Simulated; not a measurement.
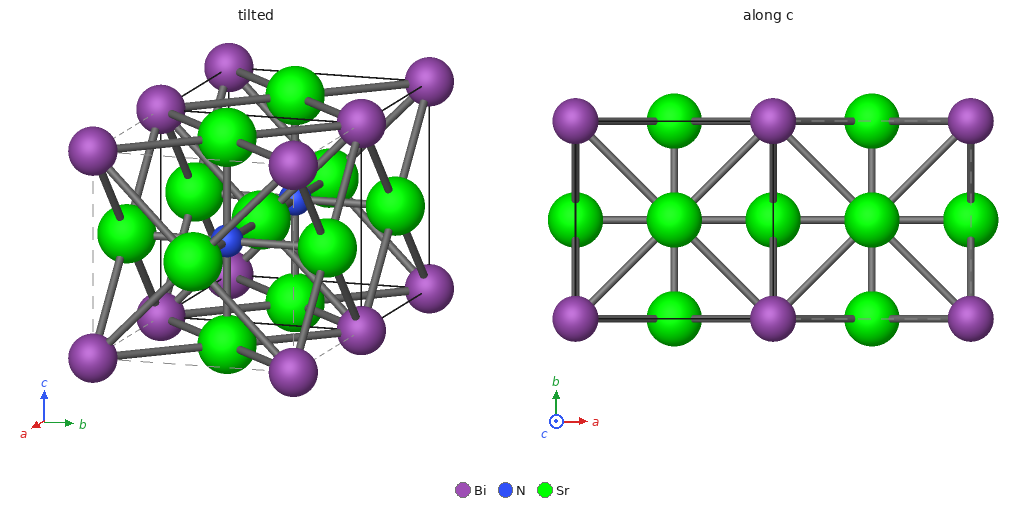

The figure gives a ball-and-stick picture of the atoms, viewed slightly off an axis and along the c axis. The drawing covers 2×1×1 cells, and the solid lines enclose one simulation cell.

Input for the calculation:
```yaml
crystal:
  lattice:
    - [5.1993609585, 0.0, 0.0]
    - [0.0, 5.1993609585, 0.0]
    - [0.0, 0.0, 5.1993609585]
  atoms:
    - { symbol: Bi, position: [0.0, 0.0, 0.0] }
    - { symbol: "N", position: [0.5, 0.5, 0.5] }
    - { symbol: Sr, position: [0.5, 0.5, 0.0] }
    - { symbol: Sr, position: [0.5, 0.0, 0.5] }
    - { symbol: Sr, position: [0.0, 0.5, 0.5] }
kpoints:
  mp_grid: { grid: [6, 6, 6] }
  band_path:
    path: [[0.0, 0.0, 0.0], [0.0, 0.5, 0.0], [0.5, 0.5, 0.0], [0.5, 0.5, 0.5]]
    npoints: 1
hamiltonian:
  xc: r2scan
  dispersion: rvv10
scf:
  occupations: { method: fermi_dirac, width: 0.03 }
  n_extra_bands: 5
output:
  forces: true
  stress: true
  eigenvalues: true
  write_density: true
  write_potential: true
  elf: true
  volumetric_format: npy
```
Run as:
```sh
dft run input.yaml --threads 2 --pin off --max-ram 2211MiB --backend cpu --events-out ev --progress --plain --runs-dir out
```

Results below were computed with DFT, r2SCAN+rVV10, plane waves, PAW; the settings were plane-wave cutoff 500 eV, a 6×6×6 grid in reciprocal space, Fermi-Dirac smearing of 0.03 eV, no spin polarisation.

Does it come out as a metal, or with a gap?

Answer. A semiconductor at this level, with a gap of 0.54 eV, direct.

What is the computed pressure?

Answer. The computed pressure is 0.0 GPa, close to zero.

Origin of the cell: a structure type filled with these elements by a generator (whether the compound takes this form wasn't checked). Earlier steps of the study may have refined or changed the cell and positions. A calculation with the program used it as input.

Timing: the r2SCAN+rVV10 single point behind this (5 atoms in its input) took 12 s on 2 threads of Arm Neoverse V2, with a peak memory of 0.85 GiB. The host was shared, and the program was a development build.
